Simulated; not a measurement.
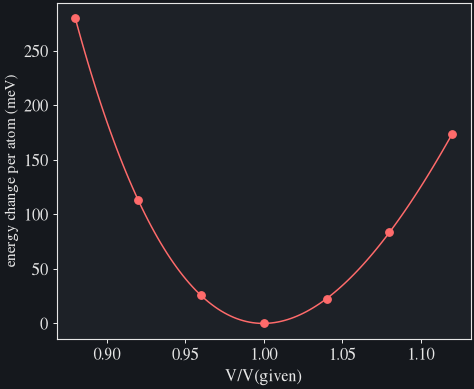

The plot gives the computed energy change per atom against V/V(given).

Calculation: plane-wave DFT, scalar-relativistic PAW made under PBE with cores redone for the functional, no dispersion; the given relaxed cell is scaled uniformly, energy at zero smearing counts from the unscaled cell, pressure at the given Fermi-Dirac smearing is positive in compression. Level: PBE, spin-polarised. The state reached is without moments.

Question: For which of these solids was it computed?
A. Ti, P6/mmm (No. 191), 17.1 Å³/atom
B. Ir, P6/mmm (No. 191), 15.0 Å³/atom
C. La, Pm-3m (No. 221), 36.7 Å³/atom

Answer: B, Ir: energy change per atom from 0 meV to 280 meV, V0 14.95 Å³/atom, B0 323 GPa. The others give: Ti, energy change per atom from 0 meV to 105 meV, V0 17.14 Å³/atom, B0 112 GPa; La, energy change per atom from 0.00 meV to 46.18 meV, V0 36.57 Å³/atom, B0 23.3 GPa.

Time and hardware: 21 timed runs behind this (PBE equation of state) took 2.9 to 18 s of wall time each (median 13 s), on 2 threads of Arm Neoverse V1 or Arm Neoverse V2. The hosts were shared, and the program was a development build.
